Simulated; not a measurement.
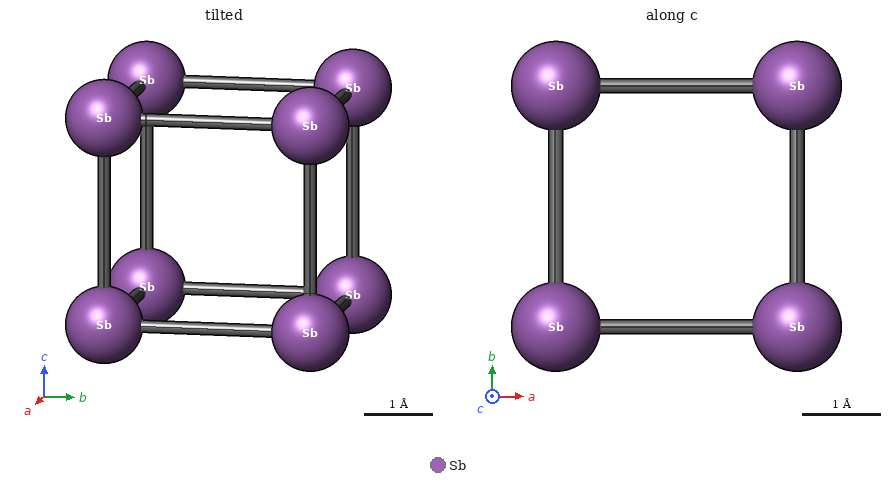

The crystal in a ball-and-stick representation, seen slightly off an axis and along the c axis. Thin lines show the conventional unit cell, with boundary atoms drawn in all their periodic places.

Sb, simple cubic (α-Po type), space group Pm-3m (No. 221), a = 3.110 Å, b = 3.110 Å, c = 3.110 Å, α = 90.00°, β = 90.00°, γ = 90.00°. The model was built from a random cell made by a generator, so it need not be a real form of the element. Earlier steps of the study may have refined or changed the cell and positions. It went into a calculation with the program.

This one geometry was computed with an electronic-structure code (DFT, plane waves, PAW) at three levels of theory: PBE, PBE with spin-orbit coupling and r2SCAN.

Question: How does the band gap change with the level of theory?

Answer: All levels give a metal.

Question: Collect the results in a table.

Answer:
| level | cutoff (eV) | k-mesh of the run's cell | gap (eV) | pressure (GPa) |
| --- | --- | --- | --- | --- |
| PBE | 420 | 18×18×18 | metal | 0.0 |
| PBE with spin-orbit coupling | 420 | 18×18×18 | metal | 0.1 |
| r2SCAN | 500 | 18×18×18 | metal | -1.2 |

Gaps are taken on the k-mesh, the band path or extra points of each run.

Wall time of the runs: PBE single point, 11 s; r2SCAN single point, 20 s; PBE single point with spin-orbit coupling, 33 s. They ran on one thread of Arm Neoverse V2. Each time covers all that its run computed. The hosts were shared, so the times are rough. The program was a development build.
